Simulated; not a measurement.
ScS, as given below.

```cif
data_structure
_symmetry_space_group_name_H-M 'Fm-3m'
_symmetry_Int_Tables_number 225
_cell_length_a 5.1832
_cell_length_b 5.1832
_cell_length_c 5.1832
_cell_angle_alpha 90.000
_cell_angle_beta 90.000
_cell_angle_gamma 90.000
_cell_volume 139.25
loop_
_atom_site_label
_atom_site_type_symbol
_atom_site_symmetry_multiplicity
_atom_site_Wyckoff_symbol
_atom_site_fract_x
_atom_site_fract_y
_atom_site_fract_z
_atom_site_occupancy
Sc1 Sc 4 b 0.50000 0.00000 0.00000 1
S1 S 4 a 0.00000 0.00000 0.00000 1
```

It is based on the input geometry of an electronic-structure calculation (not necessarily at equilibrium).

### Where will the first 5 clear peaks of its neutron PDF lie (peak width σ = 0.15 Å), and from which pairs do they come?

1. 2.58 Å: Sc–S at 2.59 Å
2. 3.66 Å: Sc–Sc at 3.67 Å
3. 4.49 Å: Sc–S at 4.49 Å
4. 5.18 Å: Sc–Sc at 5.18 Å
5. 5.79 Å: Sc–S at 5.79 Å

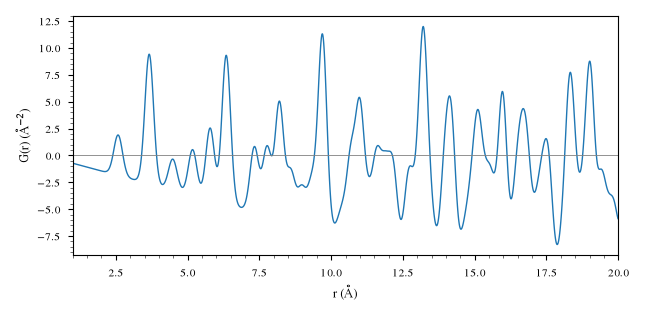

The curve is a calculated neutron PDF: distances of the static structure, each pair weighted by the product of the tabulated coherent neutron scattering lengths (natural isotope mix where the element has one), broadened by Gaussians with σ = 0.15 Å, damped by exp(−(Q_damp r)²/2) with Q_damp = 0.020 Å⁻¹. There is no Q-range truncation.

Run time: the PBEsol single point behind this (2 atoms in its input) took 0.98 s of wall time on 4 threads (processor not recorded). The command was `dft run input.yaml --threads 4 --pin off --max-ram 4096MiB --backend cpu --events-out ev --progress --plain --runs-dir out`. The program was a development build.
